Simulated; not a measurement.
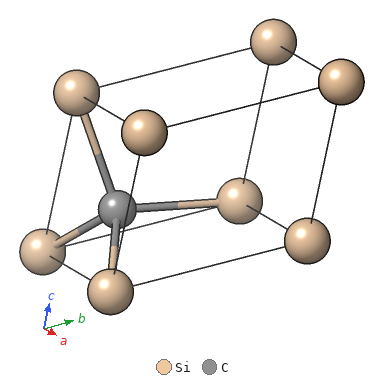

System: SiC, space group F-43m (No. 216) (cell built by us, not taken from a database). The picture shows the cell.

The given structure:
```
CELL_PARAMETERS angstrom
0.00000 2.13970 2.13970
2.13970 0.00000 2.13970
2.13970 2.13970 0.00000
ATOMIC_POSITIONS crystal
Si 0.00000 0.00000 0.00000
C 0.25000 0.25000 0.25000
```

Method: proper piezoelectric stress tensor of an insulator from Berry phases at small strains, Voigt columns xx yy zz yz xz xy, Cartesian axes of the cell vectors; plane waves with PAW datasets, Γ-centred k mesh. Level: PBEsol, no spin polarisation.

| setting | value |
| --- | --- |
| wave cutoff | 420 eV |
| k mesh | 12×12×12 |
| occupations | fixed |
| pressure | 13.2 GPa |
| ions | relaxed |
| strain amplitude | 0.002 |

Describe the result: the piezoelectric tensor e in Voigt notation.

The largest components, equal in size at 0.258 C/m², are e14, e25 and e36. Three components exceed 1 % of the largest: e14 = 0.258, e25 = 0.258, e36 = 0.258 C/m².

```json
{"": "x", "xx": "0.000", "yy": "0.000", "zz": "0.000", "yz": "0.258", "xz": "0.000", "xy": "0.000"}
{"": "y", "xx": "0.000", "yy": "0.000", "zz": "0.000", "yz": "0.000", "xz": "0.258", "xy": "0.000"}
{"": "z", "xx": "0.000", "yy": "0.000", "zz": "0.000", "yz": "0.000", "xz": "0.000", "xy": "0.258"}
```

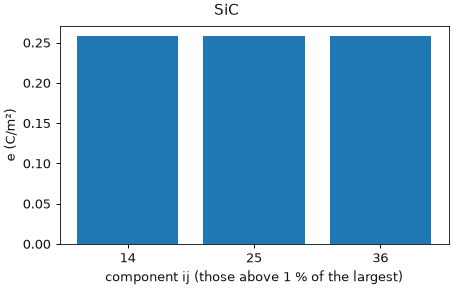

Caveats: a crossing between the sampled k points may be missed.

The PBEsol elastic-constant run behind this (2 atoms in its input) took 1.8 min of wall time on one thread (processor not recorded). The command was `dft run input.yaml --threads 1 --pin off --max-ram 1228MiB --backend cpu --events-out ev --progress --plain --runs-dir out`. The program was a development build.
